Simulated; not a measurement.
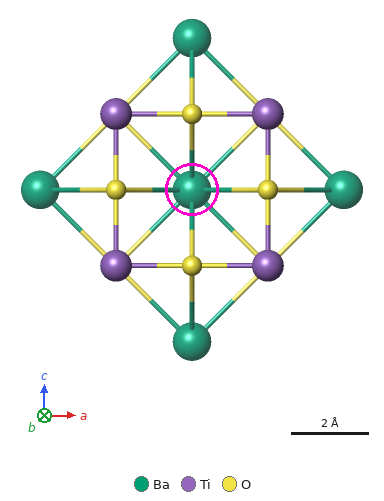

Perfect BaTiO3. A ball-and-stick model of the atoms within 4.6 Å of one point, in a slice 5.0 Å thick across the line of sight, seen along the b axis.

Computed with an electronic-structure code, DFT, PBEsol, PAW, plane waves. Settings: plane-wave cutoff 420 eV; k-point mesh 1 × 1 × 1; mesh shifted by (0.25, 0.25, 0.25); no spin polarisation. Fermi-Dirac smearing of 0.01 eV. A uniform background neutralises the charged cell. The axes drawn are those of the host's conventional cell.

A barium atom is replaced by boron at the ringed place, in charge state −1. The supercell has 40 sites, and the atoms are relaxed at the host's cell.

Question: How do the neighbours respond?

Answer: In the host the Ba atom has 12 O at 2.81 Å; the B atom ends with 3 O at 1.40 Å. Of the host's atoms, a titanium atom moves furthest from its site, by 0.39 Å. The B atom itself moves about 1.75 Å from where it was put, the exact value depending on how a shift of the host is counted.

The relaxed defect, seen from the same direction:

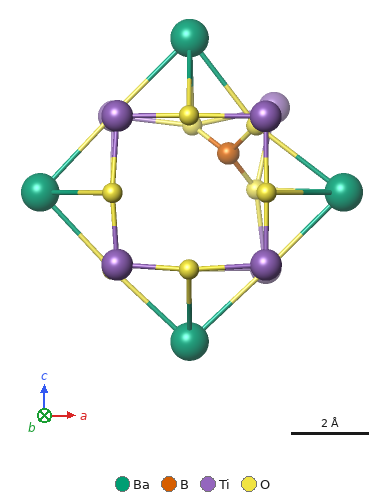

Limits of the set-up: the periodic images lie only 7.9 Å apart, so the values are limited by the cell's size; the cell is charged, on a uniform background, and energies carry no finite-size correction.

Cost: the PBEsol relaxation behind this (40 atoms in its input) took 74 s (wall time) on 7 threads of Arm Neoverse V2. Launch command: `dft run in.yaml --threads 7 --pin off --max-ram 13300MiB --runs-dir r --events-out ev --progress --plain`. The machine was shared with other jobs. The program was a development build.
